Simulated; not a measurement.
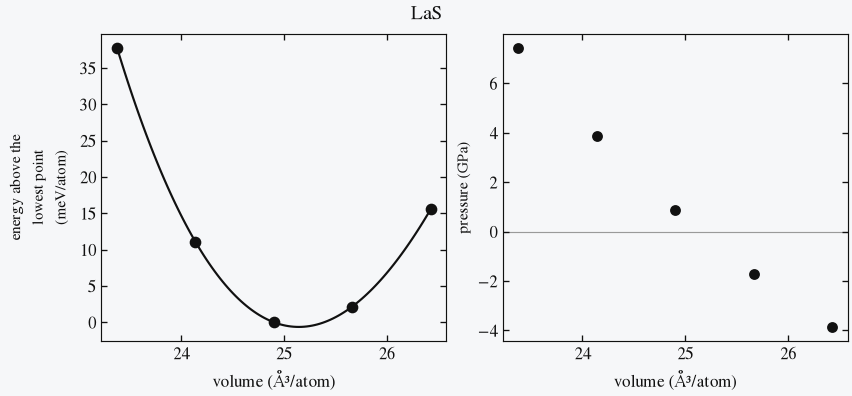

Plotted: energy above the lowest point and pressure against volume for LaS, space group Fm-3m (No. 225) (one of a set of cubic test structures, which need not be the stable phase).

Calculation (development build): equation of state of a cubic crystal from periodic Kohn-Sham density functional theory without spin, third-order Birch-Murnaghan fit to the free energies; pressure corrected for the finite basis. Level: HSE06.

```tsv
setting	value
structure type	rock salt
atoms in cell	2
space group number	225
lattice centring	face-centred primitive
k mesh	4×4×4
occupation method	Fermi–Dirac
occupation width	0.1 eV
wave cutoff	420 eV
datasets	soft-1 PAW
density tolerance	1e-10 eV
bands	13
density cutoff ratio	4
search for lower states	default
exchange singularity	Wigner-Seitz
```

### What equilibrium volume and bulk modulus follow from the curve?

A third-order Birch–Murnaghan fit gives V0 = 25.15 Å³/atom, B0 = 86.8 GPa and B′ = 4.4.

### What does the pressure do across the range?

It falls from 7.4 GPa at volume 23.38 Å³/atom to −3.9 GPa at 26.43 Å³/atom, and changes sign near 25.16 Å³/atom.

Note: coarse k-mesh, values are not converged in k.

The computed values:

```csv
volume (Å³/atom),energy above the lowest point (meV/atom),pressure (GPa)
23.38,37.7,7.4
24.14,11.1,3.9
24.90,0.0,0.9
25.67,2.2,-1.7
26.43,15.5,-3.9
```
